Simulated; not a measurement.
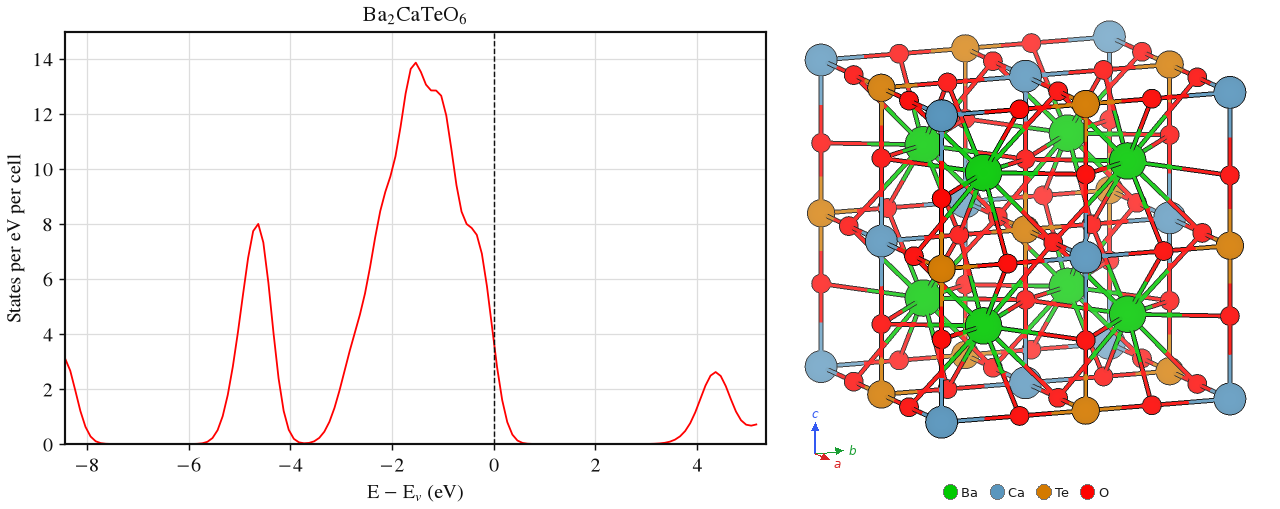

Density of states, beside the structure. Energies are counted from the top of the valence band. The DOS curve is built from the levels of the k mesh with Gaussians 0.55 eV wide, which also blur the band edges; ripples of that width can come from the mesh.

System: Ba$_{2}$CaTeO$_{6}$, space group Fm-3m, 10 atoms in the primitive cell, relaxed with r2SCAN.

```cif
data_structure
_symmetry_space_group_name_H-M 'Fm-3m'
_symmetry_Int_Tables_number 225
_cell_length_a 8.4094
_cell_length_b 8.4094
_cell_length_c 8.4094
_cell_angle_alpha 90.000
_cell_angle_beta 90.000
_cell_angle_gamma 90.000
_cell_volume 594.69
loop_
_atom_site_label
_atom_site_type_symbol
_atom_site_symmetry_multiplicity
_atom_site_Wyckoff_symbol
_atom_site_fract_x
_atom_site_fract_y
_atom_site_fract_z
_atom_site_occupancy
Ba1 Ba 8 c 0.25000 0.75000 0.75000 1
Ca1 Ca 4 a 0.00000 0.00000 0.00000 1
Te1 Te 4 b 0.50000 0.00000 0.00000 1
O1 O 24 e 0.72949 0.00000 0.00000 1
```

Method: PBE, built-in PAW set, no spin polarisation, no spin-orbit coupling, 6×6×6 k mesh, 420 eV cutoff, Fermi-Dirac smearing of 0.02 eV.

Metal or insulator, going by the density of states?

There is a gap; over the k points computed it is 3.50 eV (direct to within 0.02 eV).

Where is the tallest peak of the filled states in the window?

Within the window shown, the tallest peak of the filled states lies 1.5 eV under the valence-band top, at about 14 states per eV and cell.

Spin-orbit coupling is left out, which matters for Te. LDA, GGA and most meta-GGA functionals understate gaps. The cell is at 4 GPa in this functional. The cell was built by a generator and needn't be a form met in nature.

Timing: the PBE band structure behind this (10 atoms in its input) took 4.7 s of wall time on 4 threads of Arm Neoverse V2. Command: `dft run input.yaml --threads 4 --pin off --max-ram 7372MiB --backend cpu --events-out ev --progress --plain --runs-dir out`. The host was shared with other jobs. The program was a development build.
